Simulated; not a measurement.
BP

```yaml
crystal:
  lattice:
    - [2.94032, 0.00000, 0.00000]
    - [0.00000, 10.83499, 0.00000]
    - [0.00000, 0.00000, 2.93229]
  atoms:
    - { symbol: B, position: [0.00000, 0.67788, 0.25000] }
    - { symbol: B, position: [0.50000, 0.17788, 0.25000] }
    - { symbol: B, position: [0.00000, 0.32212, 0.75000] }
    - { symbol: B, position: [0.50000, 0.82212, 0.75000] }
    - { symbol: P, position: [0.00000, 0.13390, 0.75000] }
    - { symbol: P, position: [0.50000, 0.63390, 0.75000] }
    - { symbol: P, position: [0.00000, 0.86610, 0.25000] }
    - { symbol: P, position: [0.50000, 0.36610, 0.25000] }
```

Space group Cmcm; a cell that goes back to a database of computed crystals (as listed there, or changed since), not necessarily the ambient phase; started from the TlCl-63 prototype, which need not be the ambient phase.

Level of theory: DFT, r2SCAN+rVV10, plane waves, PAW.

The density is the valence pseudo-density of a PAW calculation; it isn't the true density close to the nuclei.

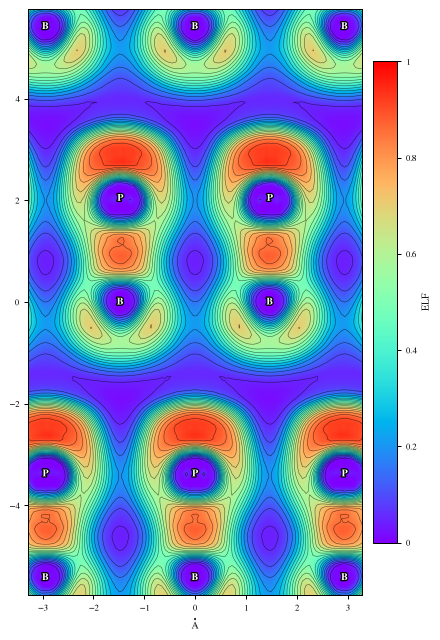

Figure 1. Electron localisation function on the (001) plane of the conventional cell.

What do the fields say about this system?

Answer.
- Atoms in the plane: B and P.
- B–P (2.04 Å): the ELF peaks at about 0.90 between the atoms.

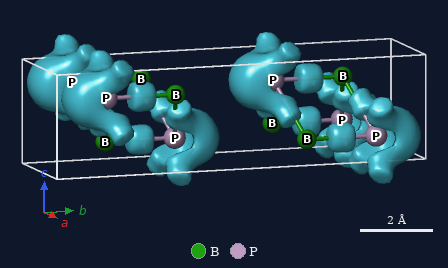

Figure 2. Isosurface of the ELF at 0.75 (cyan), seen slightly off an axis. Core shells and regions of very low density are left out. Sticks mark near contacts.

What do the ELF domains correspond to?

Answer. At this value the surface marks out four regions between bonded B–P atoms (shared pairs) and four regions on P in which the atom's valence shell and bonds are merged, counted in one cell of 8 atoms. Any copies at cell faces, edges or corners count once. Profiles from the grid: B–P (2.13 Å): the ELF peaks at about 0.85 between the atoms.

The r2SCAN+rVV10 single point behind this (4 atoms in its input) took 6.4 s on 2 threads of AMD EPYC 9R45 (Zen 5), with a peak memory of 0.75 GiB. Command: `dft run input.yaml --threads 2 --pin off --max-ram 2211MiB --backend cpu --events-out ev --progress --plain --runs-dir out`. The host was shared, and the program was a development build.
